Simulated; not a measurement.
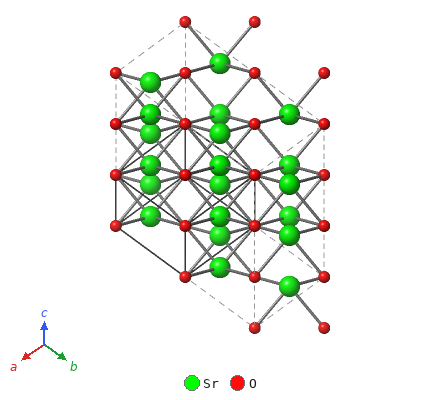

The structure, seen along [112]; the drawing may span several cells.

Structure (in its standard cell), coordinates from a relaxation at fixed volume with DFT PBEsol, scalar-relativistic, plane waves, PAW; the starting structure was generated, so it need not be a known form of this composition:

```cif
data_structure
_symmetry_space_group_name_H-M 'P 1'
_symmetry_Int_Tables_number 1
_cell_length_a 4.3553
_cell_length_b 4.3553
_cell_length_c 3.3298
_cell_angle_alpha 90.000
_cell_angle_beta 90.000
_cell_angle_gamma 90.000
_cell_volume 63.16
loop_
_atom_site_label
_atom_site_type_symbol
_atom_site_fract_x
_atom_site_fract_y
_atom_site_fract_z
_atom_site_occupancy
Sr1 Sr 0.50000 0.00000 0.31526 1
Sr2 Sr 0.00000 0.50000 0.68474 1
O1 O 0.00000 0.00000 0.00000 1
O2 O 0.50000 0.50000 0.00000 1
```

> What does the kinematic electron diffraction pattern along [112] look like at 200 kV (B = 0.5 Å²)?

The spots form a rectangular net whose two shortest vectors correspond to d = 3.08 Å and 2.26 Å, 90.0° apart. They are 1 -1 0 and 1 1 -1. The pattern has symmetry 2mm. Reflections such as 2 -4 1, 4 -2 -1 are allowed by the space group alone, but for these atoms absent or too weak to see.

Strongest reflections with d > 0.80 Å, one of each family (|F|² from tabulated Gaussian fits of the electron scattering factors, times a small damping for the curvature of the Ewald sphere):

```csv
hkl,d (Å),I (strongest = 100)
1 -1 0,3.080,100
2 -2 0,1.540,80
1 1 -1,2.261,52
3 1 -2,1.061,16
3 -1 -1,1.273,14
3 -3 0,1.027,7
```

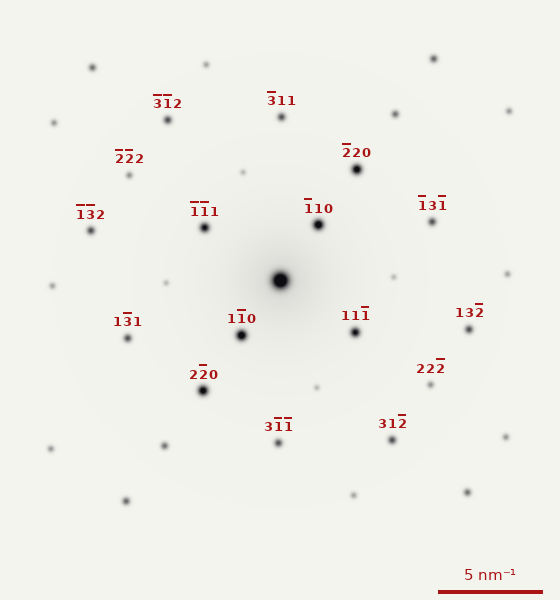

Calculated pattern, seen from the source side with [112] pointing towards the source.

Cost: the PBEsol fixed-volume relaxation behind this (4 atoms in its input) took 15 s on 4 threads (processor not recorded). The program was a development build.
